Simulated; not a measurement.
System: Ga (space group Im-3m).

How it was computed, with an electronic-structure code: plane-wave DFT, scalar-relativistic PAW made under PBE with cores redone for the functional, no dispersion; the given relaxed cell is scaled uniformly, energy at zero smearing counts from the unscaled cell, pressure at the given Fermi-Dirac smearing is positive in compression. All runs: no spin polarisation.

- wave cutoff: 420 eV
- smearing width: 0.1 eV
- k mesh: 15×15×15

V(given) differs: RPBE 19.92 Å³/atom, LDA 17.38 Å³/atom.

What does the calculation give for the energy change per atom against V/V(given), with one curve for each functional? The cases: RPBE; LDA.

The fitted equilibrium volumes, smallest first, are LDA 17.33, RPBE 19.90 Å³/atom. The fitted bulk moduli, smallest first, are RPBE 41.7, LDA 64.7 GPa.

RPBE:
```csv
V/V(given),energy change per atom (meV)
0.88,47.81
0.92,19.24
0.96,4.33
1.00,0.00
1.04,4.04
1.08,14.54
1.12,30.05
```

LDA:
```csv
V/V(given),energy change per atom (meV)
0.88,61.88
0.92,24.50
0.96,5.12
1.00,0.00
1.04,6.02
1.08,20.66
1.12,42.09
```

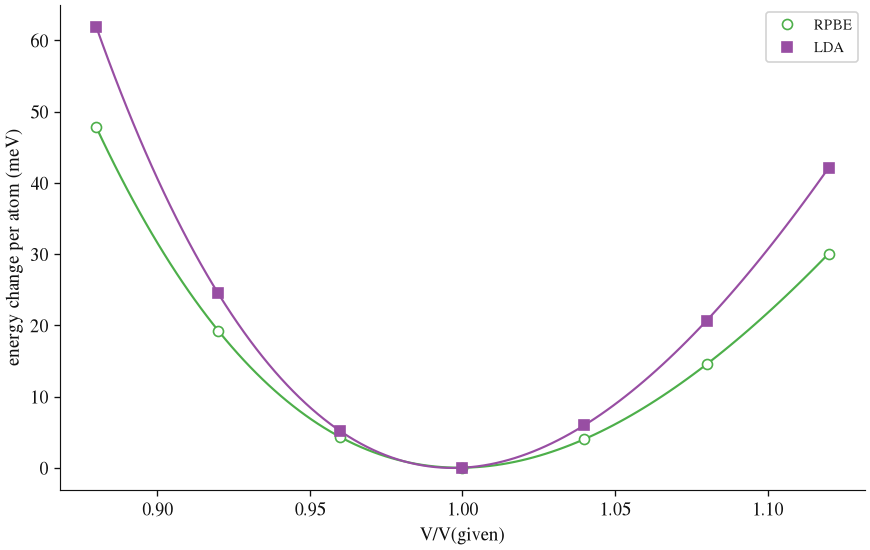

Timing: 14 timed runs behind this needed 0.62 to 1.5 s of wall time each (median 0.8 s), on 2 threads of Arm Neoverse V1 or Arm Neoverse V2. The hosts were shared, so the times are rough. The program was a development build.
